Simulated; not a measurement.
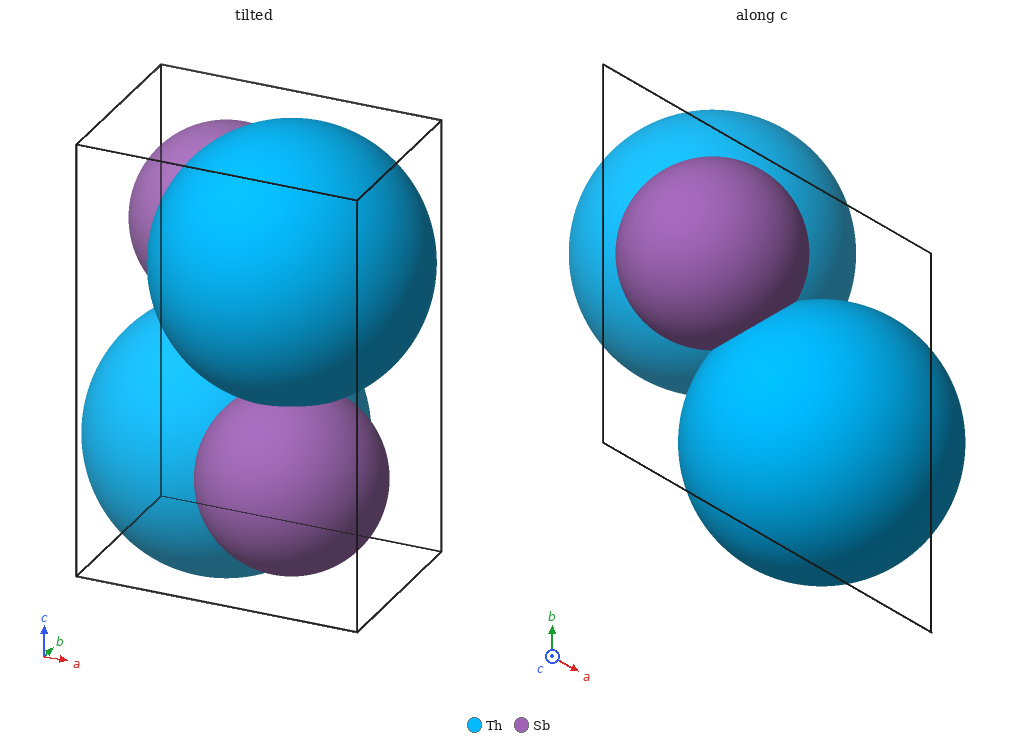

A space-filling picture of a crystal structure, seen slightly off an axis and along the c axis. The parallelepiped is the conventional unit cell.

ThSb, space group P6_3/mmc (No. 194), a = 5.429 Å, b = 5.429 Å, c = 6.278 Å, α = 90.00°, β = 90.00°, γ = 120.00°. Its origin is a structure type filled with these elements by a generator (whether the compound takes this form wasn't checked). Earlier steps of the study may have refined or changed the cell and positions. It went into a calculation with the program.

This one geometry was computed with an electronic-structure code (DFT, plane waves, PAW) at five levels of theory: r2SCAN, PBE, PBE with spin-orbit coupling, LDA and PBEsol.

Which level gives the highest pressure at this volume, and what does that say about its equilibrium volume?

Highest: r2SCAN (-0.1 GPa), PBE (0.0 GPa) and PBE with spin-orbit coupling (-0.1 GPa), which points to the largest equilibrium volume. Lowest, with the smallest volume: LDA (-3.2 GPa). Levels within 0.5 GPa of each other can't be told apart.

How does the band gap change with the level of theory?

All levels give a metal.

Collect the results in a table.

| level | cutoff (eV) | k-mesh of the run's cell | gap (eV) | pressure (GPa) |
| --- | --- | --- | --- | --- |
| r2SCAN | 500 | 8×8×6 | metal | -0.1 |
| PBE | 420 | 8×8×6 | metal | 0.0 |
| PBE with spin-orbit coupling | 420 | 8×8×6 | metal | -0.1 |
| LDA | 420 | 8×8×6 | metal | -3.2 |
| PBEsol | 420 | 8×8×6 | metal | -2.1 |

Gaps are taken on the k-mesh, the band path or extra points of each run.

Wall time of the runs with 4 atoms in the input: LDA single point, 6.5 s; PBEsol single point, 6.5 s; r2SCAN single point, 16 s; PBE single point, 38 s; PBE single point with spin-orbit coupling, 63 s. They ran on 2 threads of Arm Neoverse V2. Launch command: `dft run input.yaml --threads 2 --pin off --max-ram 3072MiB --backend cpu --events-out ev --progress --plain --runs-dir out`. This isn't a like-for-like benchmark. The hosts were shared, and the program was a development build.
